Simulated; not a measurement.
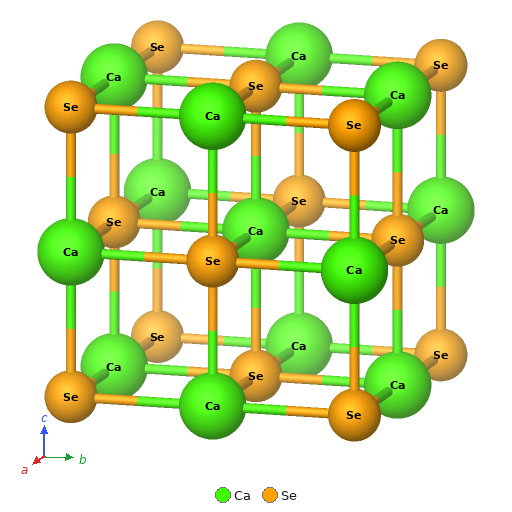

System: CaSe, space group Fm-3m (No. 225) (cell built by us, not taken from a database). The picture shows the conventional cell.

The given structure:
```cif
data_structure
_symmetry_space_group_name_H-M 'P 1'
_symmetry_Int_Tables_number 1
_cell_length_a 4.2125
_cell_length_b 4.2125
_cell_length_c 4.2125
_cell_angle_alpha 60.000
_cell_angle_beta 60.000
_cell_angle_gamma 60.000
_cell_volume 52.86
loop_
_atom_site_label
_atom_site_type_symbol
_atom_site_fract_x
_atom_site_fract_y
_atom_site_fract_z
_atom_site_occupancy
Ca1 Ca 0.50000 0.50000 0.50000 1
Se1 Se 0.00000 0.00000 0.00000 1
```

Computed with an electronic-structure code: third-order Birch-Murnaghan fit to density functional energies at scaled volumes of the given relaxed cell, shape and atoms relaxed at each volume (as far as symmetry leaves them free); energies count from the fitted minimum; plane waves with PAW datasets, Γ-centred k mesh. Level: PBE, no spin polarisation.

| setting | value |
| --- | --- |
| wave cutoff | 420 eV |
| k mesh | 8×8×8 |
| occupations | Gaussian |
| smearing width | 0.02 eV |

Describe the result: the energy above the minimum, pressure and gap on the k mesh against volume. The volume takes the values 23.257, 24.050, 24.843, 25.636, 26.429, 27.222, 28.014, 29.072 Å³/atom.

A third-order Birch–Murnaghan fit gives V0 = 26.44 Å³/atom, B0 = 47.8 GPa and B′ = 4.1. The energy above the minimum is 71.0 meV/atom at volume 23.257 Å³/atom and 33.3 meV/atom at 29.072 Å³/atom; the lowest computed point is at volume 26.429 Å³/atom (0.0 meV/atom), in a single well. The pressure falls from 7.98 GPa at volume 23.257 Å³/atom to −3.74 GPa at 29.072 Å³/atom, and changes sign near 26.4 Å³/atom. The gap on the k mesh stays open and runs from 1.741 eV at volume 23.257 Å³/atom to 2.264 eV at 29.072 Å³/atom.

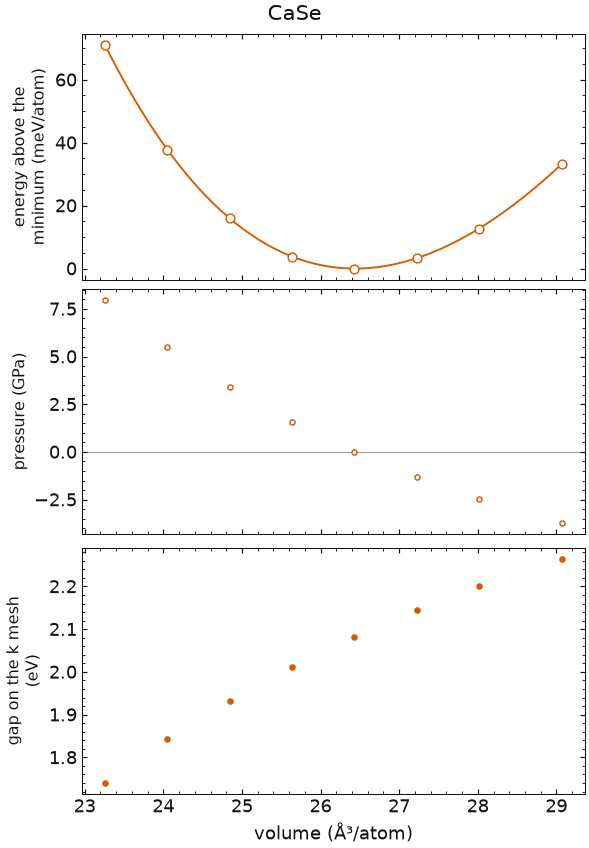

Wall-clock times with 2 atoms in the input, where recorded: PBE single point (7 runs), 2.8 to 3.7 s each; PBE cell relaxation, 11 s. They ran on one thread of Intel Xeon at 2.5 GHz (Skylake/Cascade Lake). Launch command: `dft run input.yaml --threads 1 --pin off --max-ram 2560MiB --backend cpu --events-out ev --progress --plain --runs-dir out`. Each time covers all that its run computed. The hosts were shared with other jobs. The program was a development build.
